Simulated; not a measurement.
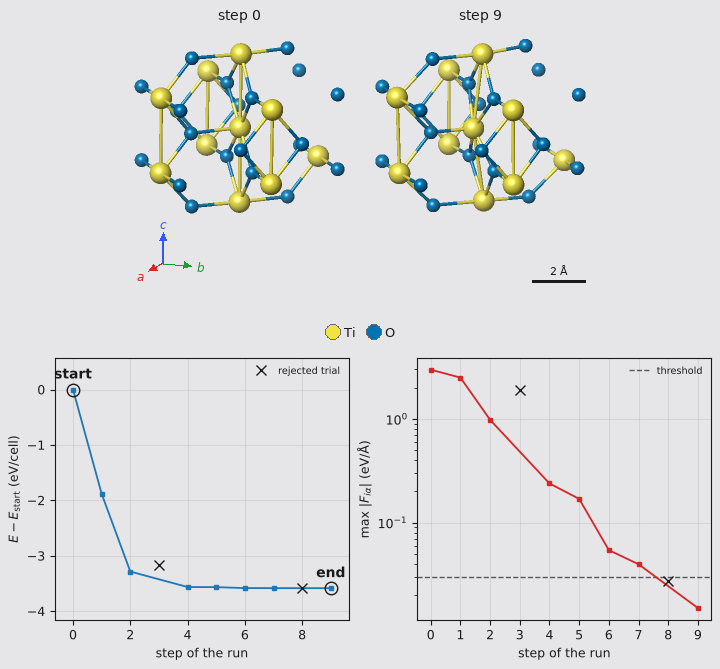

First and last geometry of a relaxation of a defect cell of composition Ti23O47, with the history of the run. The picture is a ball-and-stick view of the atoms within 4.2 Å of the atom that moves most (axes of the cell of the calculation (origin shifted)), seen slightly off an axis.

Computed with DFT, PBEsol, PAW, plane waves. Settings: plane-wave cutoff 420 eV; k-point mesh 1 × 1 × 1; mesh shifted by (0.25, 0.25, 0.25); collinear spin; atoms relaxed in a fixed cell; force threshold 0.03 eV/Å; at most 80 steps.

What do the curves and the structures tell?

Answer. It converged. The atom that moves furthest is a Ti atom (0.32 Å along [1 −1 0]). Largest moves by element: Ti 0.32 Å, O 0.19 Å. The cell doesn't change. Near-neighbour distances that change, for instance: O–Ti 2.027 → 1.755 Å, O–Ti 1.999 → 1.864 Å, O–Ti 1.958 → 2.080 Å, O–Ti 1.911 → 1.791 Å. Bond angles that change, for instance: Ti–O–Ti 127.9° → 133.2°, Ti–O–Ti 100.2° → 96.6°, Ti–O–Ti 131.9° → 128.8°. The energy falls by 3.585 eV per cell of the calculation in 7 accepted moves (9 points after the start). The largest force component goes from 3 to 0.015 eV/Å. The line search rejected the trial steps at points 3, 8 of the run, counted from 0. The program noted that the starting moments weren't kept.

Run time: the PBEsol relaxation behind this (70 atoms in its input) took 23 s on one NVIDIA GB300 GPU, with 8 threads of Arm Neoverse V2. Launch command: `dft run in.yaml --threads 8 --pin off --max-ram 118750MiB --runs-dir r --events-out ev --progress --plain --backend cuda --devices 0,`. The host was shared, so the time is rough. The program was a development build.
